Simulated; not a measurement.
## Geometry relaxation, with input and output: Te

- system: Te (2 atoms in the cell)
- method: DFT, PBE, PAW with the program's default frozen-core files, scalar-relativistic, no spin polarisation

Its volume is 0.85 times that of the source entry. It belongs to a series of runs on one base structure; here: shape and atoms relaxed at 0.85 of the volume. Figures and captions count atoms from 1; the log counts them from 0 in places.

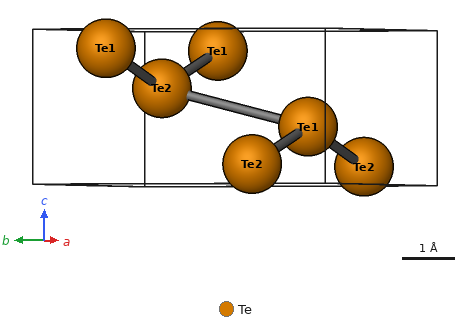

The input geometry (ball-and-stick view of the cell 2 times as large as that of the calculation, set on its symmetry axes, seen at an oblique angle; atoms are numbered from 1 in the order of the input). Near neighbours in the crystal (not all of them lie inside the picture): Te has 6 Te at 2.99 to 3.11 Å.

Input:
```yaml
crystal:
  lattice:
    - [-3.0224318385, 3.0224318385, 1.4971346325]
    - [3.0224318385, -3.0224318385, 1.4971346325]
    - [3.0224318385, 3.0224318385, -1.4971346325]
  atoms:
    - { symbol: Te, position: [-0.375, -0.125, -0.25] }
    - { symbol: Te, position: [0.375, 0.125, 0.25] }
kpoints:
  mp_grid: { grid: [15, 15, 15] }
scf:
  occupations: { method: fermi_dirac, width: 0.08 }
hamiltonian:
  xc: pbe
  pseudopotentials: { kind: paw }
output:
  forces: true
  stress: true
relax:
  f_tol: 0.005
  max_steps: 30
  cell: { stress_tol: 0.08, fix: [volume] }
```

Machine: 1 thread of Arm Neoverse V1, 112 GiB of memory available, shared host.

Command:
```bash
dft run input.yaml --threads 1 --pin off --max-ram 2048MiB --backend cpu --events-out ev --progress --plain --runs-dir out
```

The program's output:
```
Engine: dft, aarch64-unknown-linux-gnu
Pseudopotentials: kind: paw
Pseudopotential: Te, paw, valence charge 16, recommended cutoff 420 eV (normal), Te.paw
Functional definition: PBE
  parameter kappa = 0.804
  parameter beta = 0.06672455060314922
  exchange = pbe_x(kappa = kappa, mu = beta*pi^2/3)
  correlation = pbe_c(beta = beta)
Crystal: 2 atoms, lattice volume = 54.706 Å³
Basis set: ecut = 420 eV, 1093 PW (Γ), exchange–correlation on 64×64×64 points (8 copies of the dense FFT grid, shifted against one another)
Bands: 20, of which v1, the nominal top of the filled ones, is band 16 counted from 1 (15 counted from 0)
Symmetry: 16 space group operations
Space group: I41/amd (ITA 141), of the structure as read, at distance tolerance 3.8e-5 Å
k-points: 288 of 3375
Non-local potential: Te, projectors of the file, l = 0: 2, l = 1: 2, l = 2: 2, l = 3: 2
PAW form: soft (Blöchl's): semilocal exchange-correlation on the pseudo side does not see the compensation charge
PAW one-centre angular grid: Te, 590 points (default); XC on 64 Gauss nodes
Initial density: superposition of atomic densities (neutral atoms: chi_scale 0, normalization atom), corrected by the library's trained network
Initial wavefunctions: pseudopotential atomic-orbital guess
Functional: x = pbe(κ = 0.804, μ = 0.2195149727645171), c = pbe(β = 0.06672455060314922)
SCF iter   1: F=—  HF=-13959.198828 eV  |F-HF|=—  |Δ(HF+E_count)|=         —  Δρ=2.44e-3  dr2=4.14e-3  ethr=1.77e-3  ⟨swp⟩=6.0  Hψ=28637  notcnv=0
preconditioner: auto → Kerker (q_TF=auto, 2.495 Å⁻¹)  [metal: Δε(μ)=0.015 eV  Ē_g=9.895 eV  σ=0.080 eV  W_gap=0.05  n_scr=16 (ndim 8)  ℏωp=17.4 eV  f_vac=0.000  D(μ)=1.39/eV (n_scr^D=8)]
SCF iter   2: F=—  HF=-13959.197301 eV  |F-HF|=—  |Δ(HF+E_count)|=   1.53e-3  Δρ=1.69e-3  dr2=1.84e-3  ethr=1.30e-5  ⟨swp⟩=2.0  Hψ=11419  notcnv=0
SCF iter   3: F=—  HF=-13959.197273 eV  |F-HF|=—  |Δ(HF+E_count)|=   2.85e-5  Δρ=6.40e-4  dr2=3.63e-4  ethr=5.74e-6  ⟨swp⟩=2.6  Hψ=10291  notcnv=0
SCF iter   4: F=—  HF=-13959.197214 eV  |F-HF|=—  |Δ(HF+E_count)|=   5.86e-5  Δρ=3.21e-4  dr2=4.18e-5  ethr=1.14e-6  ⟨swp⟩=2.0  Hψ=7406  notcnv=0
SCF iter   5: F=—  HF=-13959.197223 eV  |F-HF|=—  |Δ(HF+E_count)|=   8.99e-6  Δρ=1.16e-4  dr2=4.27e-6  ethr=1.31e-7  ⟨swp⟩=2.0  Hψ=10370  notcnv=0
SCF iter   6: F=—  HF=-13959.197218 eV  |F-HF|=—  |Δ(HF+E_count)|=   4.97e-6  Δρ=4.38e-5  dr2=6.09e-7  ethr=1.33e-8  ⟨swp⟩=2.0  Hψ=10305  notcnv=0
SCF iter   7: F=-13959.197217 eV  HF=-13959.197217 eV  |F-HF|=5.93e-8  |Δ(HF+E_count)|=   7.17e-7  Δρ=9.51e-6  dr2=3.07e-8  ethr=3.13e-10  ⟨swp⟩=3.1  Hψ=23637  notcnv=0
SCF 1 converged in 7 iterations: F = -13959.197217 eV  dr2 = 3.07e-8
  greatest PAW one-centre occupation: 0.998 electrons in one spin orbital (limit 2), on the Te atom at site 1 (counted from 0), in its partial waves of l = 2
relax step   1: F+E_penalty+E_count = -13959.19721721 eV  Δ(F+E_penalty+E_count) = +0.000e0 eV  max|allowed force component| = 4.337e-19 eV/Å  Δτ_max = 0.0000 Å  P = +11.514 GPa  Ω = 54.706 Å³  fix = [volume]  reactions: volume +11.514 GPa  (7 SCF iters, dr2 threshold 1.00e-7 eV, accepted)
Basis set: ecut = 420 eV, 1085 PW (Γ), exchange–correlation on 64×64×64 points (8 copies of the dense FFT grid, shifted against one another)
Initial density: handed on by an earlier stage of this run
Initial wavefunctions: those handed on with the density
iter 1 solved again at ethr=5.77e-7 eV; its pass at ethr=3.10e-3 eV (dr2=1.85e-4 eV) is discarded
SCF iter   1: F=—  HF=-13959.205692 eV  |F-HF|=—  |Δ(HF+E_count)|=         —  Δρ=5.89e-4  dr2=1.39e-4  ethr=5.77e-7  ⟨swp⟩=2.2  Hψ=39119  notcnv=0
preconditioner: auto → Kerker (q_TF=auto, 2.495 Å⁻¹)  [metal: Δε(μ)=0.005 eV  Ē_g=9.867 eV  σ=0.080 eV  W_gap=0.02  n_scr=16 (ndim 8)  ℏωp=17.4 eV  f_vac=0.000  D(μ)=1.42/eV (n_scr^D=8)]
SCF iter   2: F=—  HF=-13959.205716 eV  |F-HF|=—  |Δ(HF+E_count)|=   2.45e-5  Δρ=3.80e-4  dr2=6.13e-5  ethr=4.34e-7  ⟨swp⟩=1.0  Hψ=5760  notcnv=0
SCF iter   3: F=—  HF=-13959.205730 eV  |F-HF|=—  |Δ(HF+E_count)|=   1.38e-5  Δρ=4.37e-5  dr2=8.96e-7  ethr=1.92e-7  ⟨swp⟩=2.0  Hψ=7383  notcnv=0
SCF iter   4: F=-13959.205731 eV  HF=-13959.205731 eV  |F-HF|=3.17e-8  |Δ(HF+E_count)|=   5.89e-7  Δρ=1.16e-5  dr2=6.38e-8  ethr=6.25e-10  ⟨swp⟩=4.9  Hψ=19303  notcnv=0
SCF 2 converged in 4 iterations: F = -13959.205731 eV  dr2 = 6.38e-8
relax step   2: F+E_penalty+E_count = -13959.20573073 eV  Δ(F+E_penalty+E_count) = -8.514e-3 eV  max|allowed force component| = 1.735e-18 eV/Å  Δτ_max = 0.0000 Å  P = +11.152 GPa  Ω = 54.706 Å³  energy of the carried Pulay correction = -4.140e-6 eV  fix = [volume]  reactions: volume +11.152 GPa  (4 SCF iters, dr2 threshold 2.00e-7 eV, accepted)
iter 1 solved again at ethr=7.80e-9 eV; its pass at ethr=3.10e-3 eV (dr2=2.50e-6 eV) is discarded
SCF iter   1: F=—  HF=-13959.205762 eV  |F-HF|=—  |Δ(HF+E_count)|=         —  Δρ=3.89e-5  dr2=4.52e-7  ethr=7.80e-9  ⟨swp⟩=3.0  Hψ=36516  notcnv=0
preconditioner: auto → Kerker (q_TF=auto, 2.495 Å⁻¹)  [metal: Δε(μ)=0.002 eV  Ē_g=9.869 eV  σ=0.080 eV  W_gap=0.00  n_scr=16 (ndim 8)  ℏωp=17.4 eV  f_vac=0.000  D(μ)=1.42/eV (n_scr^D=8)]
SCF iter   2: F=—  HF=-13959.205771 eV  |F-HF|=—  |Δ(HF+E_count)|=   8.83e-6  Δρ=2.45e-5  dr2=1.82e-7  ethr=1.41e-9  ⟨swp⟩=1.0  Hψ=5767  notcnv=0
SCF iter   3: F=-13959.205771 eV  HF=-13959.205771 eV  |F-HF|=1.04e-9  |Δ(HF+E_count)|=   7.65e-8  Δρ=1.99e-6  dr2=1.65e-9  ethr=1.40e-10  ⟨swp⟩=3.2  Hψ=22797  notcnv=0
SCF 3 converged in 3 iterations: F = -13959.205771 eV  dr2 = 1.65e-9
relax step   3: F+E_penalty+E_count = -13959.20577081 eV  Δ(F+E_penalty+E_count) = -4.008e-5 eV  max|allowed force component| = 4.337e-19 eV/Å  Δτ_max = 0.0000 Å  P = +11.169 GPa  Ω = 54.706 Å³  energy of the carried Pulay correction = -3.873e-6 eV  fix = [volume]  reactions: volume +11.169 GPa  (3 SCF iters, dr2 threshold 4.49e-8 eV, accepted)
Initial wavefunctions: pseudopotential atomic-orbital guess (no wavefunctions were taken with the density)
iter 1 solved again at ethr=1.94e-7 eV; its pass at ethr=3.10e-3 eV (dr2=6.20e-5 eV) is discarded
SCF iter   1: F=—  HF=-13959.205624 eV  |F-HF|=—  |Δ(HF+E_count)|=         —  Δρ=1.93e-4  dr2=4.43e-7  ethr=1.94e-7  ⟨swp⟩=3.1  Hψ=42897  notcnv=0
preconditioner: auto → Kerker (q_TF=auto, 2.495 Å⁻¹)  [metal: Δε(μ)=0.002 eV  Ē_g=9.869 eV  σ=0.080 eV  W_gap=0.01  n_scr=16 (ndim 8)  ℏωp=17.4 eV  f_vac=0.000  D(μ)=1.42/eV (n_scr^D=8)]
SCF iter   2: F=—  HF=-13959.205732 eV  |F-HF|=—  |Δ(HF+E_count)|=   1.08e-4  Δρ=9.81e-5  dr2=1.15e-7  ethr=1.39e-9  ⟨swp⟩=1.7  Hψ=6546  notcnv=0
SCF iter   3: F=—  HF=-13959.205767 eV  |F-HF|=—  |Δ(HF+E_count)|=   3.45e-5  Δρ=6.10e-7  dr2=1.09e-10  ethr=3.58e-10  ⟨swp⟩=1.1  Hψ=5781  notcnv=0
SCF iter   4: F=-13959.205767 eV  HF=-13959.205767 eV  |F-HF|=3.27e-11  |Δ(HF+E_count)|=  7.46e-11  Δρ=3.38e-7  dr2=4.33e-11  ethr=1.00e-12  ⟨swp⟩=5.2  Hψ=22408  notcnv=0
SCF 4 converged in 4 iterations: F = -13959.205767 eV  dr2 = 4.33e-11
relax step   4: F+E_penalty+E_count = -13959.20576685 eV  Δ(F+E_penalty+E_count) = +3.960e-6 eV  max|allowed force component| = 4.337e-19 eV/Å  Δτ_max = 0.0000 Å  P = +11.168 GPa  Ω = 54.706 Å³  fix = [volume]  reactions: volume +11.168 GPa  stress off target by 4.57e-4 GPa on what of the cell is left free  SCF on the basis re-selected at this cell (its energy is not comparable with the rows above)  (4 SCF iters)
```

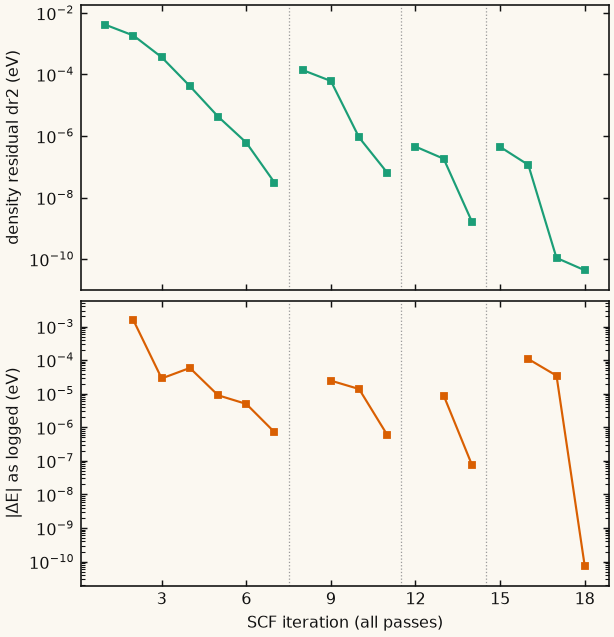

Convergence of the self-consistent field: density residual dr2 and size of the energy change against the SCF iteration. The dotted lines part the SCF passes of the relaxation: geometry steps, rejected trials and re-solves on a re-selected basis. The passes take 7, 4, 3 and 4 iterations.

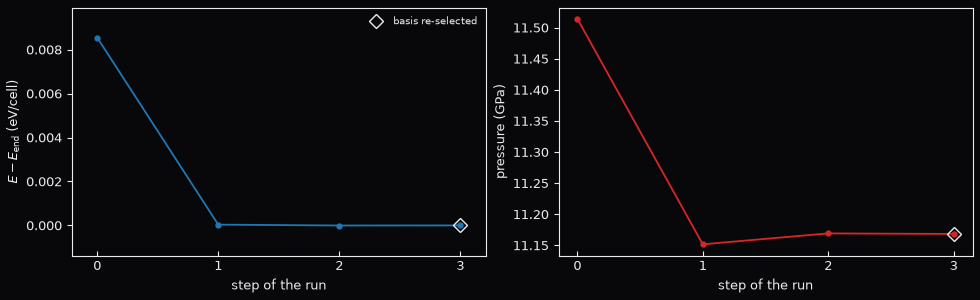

Progress of the relaxation, step by step (the first geometry is step 0 here and step 1 in the log).

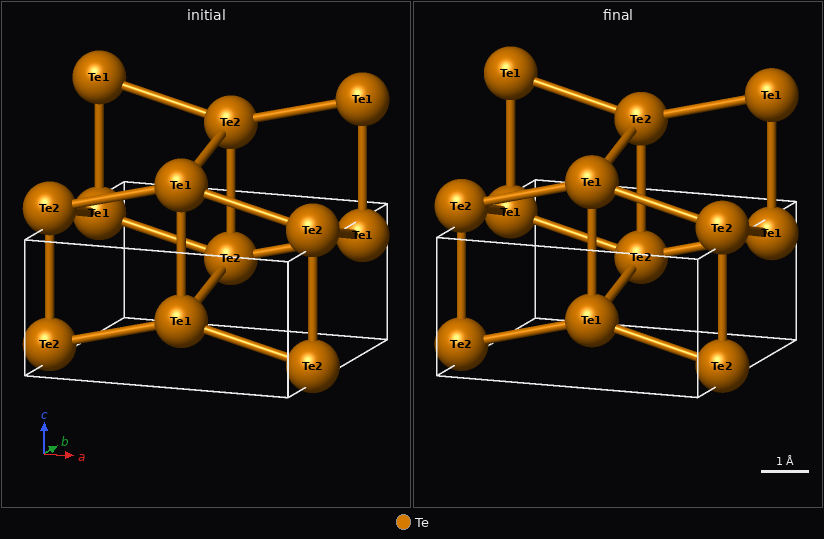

Before (left) and after (right) the relaxation, at one scale (ball-and-stick view of the cell 2 times as large as that of the calculation, set on its symmetry axes, repeated 1 × 1 × 2, seen slightly off an axis). The energy falls by 8.6 meV per cell of the calculation in 2 geometry steps. All forces vanish by symmetry, so only the cell relaxes. Pressure: 11.51 GPa at the start and 11.17 GPa at the end. The atoms keep their places relative to the cell (all moves are under 0.005 Å). The drawn cell changes at constant volume: a = b 6.045 → 5.993 Å (−0.9 %), c 2.994 → 3.046 Å (+1.7 %). Among the contacts that change: Te1–Te1 2.994 → 3.046 Å, Te1–Te2 3.114 → 3.092 Å. The space group stays I4_1/amd (No. 141). A last SCF at the same geometry on a re-selected plane-wave basis shifts the energy by +0.0 meV per cell of the calculation. (Atoms are counted from 1 in the order of the input.)

```
basis re-selected at this cell: Δ(F+E_penalty+E_count) = +3.960e-6 eV, ΔP = -0.001 GPa vs the last step (what re-selecting the basis moved, of the pressure what is left beyond the Pulay correction that the steps carried, after the strain that the cell walked since its last selection, with what the two solves' SCF thresholds leave and, on support functions, any second-order correction that the steps lacked; it is no measure of the basis error at this ecutwfc). This SCF's stress stands 4.57e-4 GPa from its target on what of the cell is left free (relax.cell.stress_tol is 8.00e-2 GPa) and its largest allowed force component is 4.34e-19 eV/Å (relax.f_tol is 5.00e-3 eV/Å): within both
SCF converged after 4 iterations
Free energy (F): -13959.205767 eV
Harris-Foulkes:  -13959.205767 eV  (|F-HF|=3.27e-11)
Internal energy: -13959.175764 eV  (E = F + TS)
E sigma→0 (E₀):  -13959.190765 eV
Entropy (-TS):   -0.030003 eV (-15.002 meV/atom)
Fermi energy:    12.466637 eV
--- Per-component energies (eV) ---
  E_band       = -431.028716
  E_kinetic    = 364.527290
  E_local      = -2064.668086  (includes V_loc(G=0)·N_el)
  E_nonlocal   = -620.872477
  E_hartree    = 1429.294935
  E_xc         = -250.460712
  E_vxc        = -210.719617  (∫ρ·V_xc dr)
  E_paw        = -9323.515669  (= ΣΔE_a)
  E_vpaw       = -757.885250  (= ΣTr[D̂ρ^β])
  E_aug_tail   = -0.000405  (compensation charges beyond the density's cutoff)
  E_ewald      = -3493.480638
  E_smearing   = -0.030003  (= −TS)
  E_closure    = 0.000000  (closes the sum)
  Σ components = -13959.205767   (vs F -13959.205767, Δ=0.00e0)
--- Forces (eV/Å), atoms counted from 1 ---
  atom   1  Te    -0.00000000     0.00000000     0.00000000
  atom   2  Te    -0.00000000     0.00000000     0.00000000
  max |Σ_I F_I| component: 2.60e-18 eV/Å
--- Stress (GPa, compression-positive) ---
       11.168670      -0.000000       0.000000
       -0.000000      11.168670       0.000000
        0.000000       0.000000      11.167984
  P = ⅓ Tr σ = 11.1684 GPa (111.684 kbar)
--- Relaxed structure (3 steps of the walk, 3 accepted, 1 SCFs on fresh bases) ---
  F+E_penalty+E_count = -13959.20576685 eV   max|allowed force component| = 4.337e-19 eV/Å   (the final SCF, on the basis selected at the relaxed cell)
  cell:  # Å, volume = 54.7059 Å³
    - [-2.9966109720113754, 2.9966109720113754, 1.5230464794888998]
    - [2.9966109720113754, -2.9966109720113754, 1.5230464794888998]
    - [2.9966109720113754, 2.9966109720113754, -1.5230464794888998]
  atoms:
    - { symbol: Te, position: [-0.375, -0.12500000000000003, -0.25] }
    - { symbol: Te, position: [0.375, 0.12500000000000003, 0.25] }
```

Trajectory as extended XYZ (Å, eV, eV/Å), 4 frames, from step=1 to step=4:
```
2
Lattice="-3.0224 3.0224 1.4971 3.0224 -3.0224 1.4971 3.0224 3.0224 -1.4971" Properties=species:S:1:pos:R:3:forces:R:3 step=1 energy=-13959.19722 pressure_GPa=11.51
Te    0.0000   -1.5112   -0.3743    0.0000   0.0000   0.0000
Te    0.0000    1.5112    0.3743    0.0000   0.0000   0.0000
2
Lattice="-2.9949 2.9949 1.5248 2.9949 -2.9949 1.5248 2.9949 2.9949 -1.5248" Properties=species:S:1:pos:R:3:forces:R:3 step=2 energy=-13959.20573 pressure_GPa=11.15
Te    0.0000   -1.4974   -0.3812    0.0000   0.0000   0.0000
Te    0.0000    1.4974    0.3812    0.0000   0.0000   0.0000
2
Lattice="-2.9966 2.9966 1.5230 2.9966 -2.9966 1.5230 2.9966 2.9966 -1.5230" Properties=species:S:1:pos:R:3:forces:R:3 step=3 energy=-13959.20577 pressure_GPa=11.17
Te    0.0000   -1.4983   -0.3808    0.0000   0.0000   0.0000
Te    0.0000    1.4983    0.3808    0.0000   0.0000   0.0000
2
Lattice="-2.9966 2.9966 1.5230 2.9966 -2.9966 1.5230 2.9966 2.9966 -1.5230" Properties=species:S:1:pos:R:3:forces:R:3 step=4 energy=-13959.20577 pressure_GPa=11.17
Te    0.0000   -1.4983   -0.3808    0.0000   0.0000   0.0000
Te    0.0000    1.4983    0.3808    0.0000   0.0000   0.0000
```

Key numbers:

- outcome: converged
- space group (tolerance 0.01 Å): I4₁/amd (141)
- electrons treated: 32
- free energy: −13959.2058 eV
- Fermi energy: 12.467 eV
- pressure: 11.17 GPa
- final volume: 54.71 Å³
- largest force (length of the vector) at the end: under 0.001 eV/Å
- final cell: a = 4.503 Å, b = 4.503 Å, c = 4.503 Å, α = 96.57°, β = 96.57°, γ = 140.46°
- wall time: 58 s
- peak memory: 0.53 GiB

Notes:

The cell is under a pressure of 11.2 GPa at this level, so it is not at its equilibrium volume.
